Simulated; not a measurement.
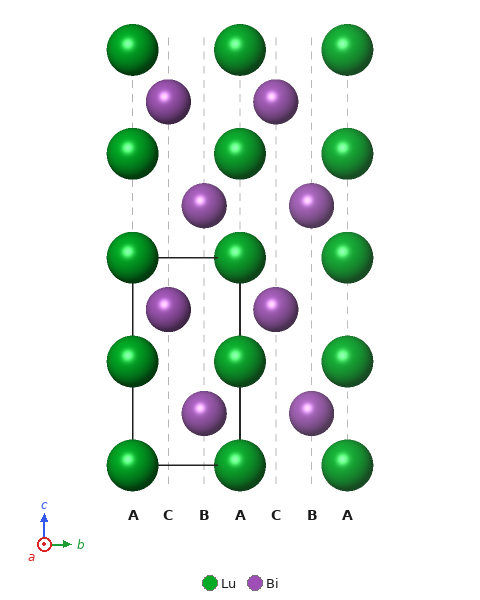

Projection along an edge of the hexagonal mesh, stacking direction c upwards. The dashed lines mark the three columns A (0, 0), B (1/3, 2/3) and C (2/3, 1/3). The sequence starts with the first layer at or above the cell's origin.

The compound is LuBi, taken as the end point of a relaxation at fixed volume with DFT PBEsol, scalar-relativistic, plane waves, PAW; the starting structure was generated, so it need not be a known form of this composition.

**Read off the stacking sequence over one period.**

Lu(A) – Bi(B) – Lu(A) – Bi(C) (four layers in 7.31 Å).

The PBEsol fixed-volume relaxation behind this (4 atoms in its input) took 20 s on 4 threads (processor not recorded). The program was a development build.
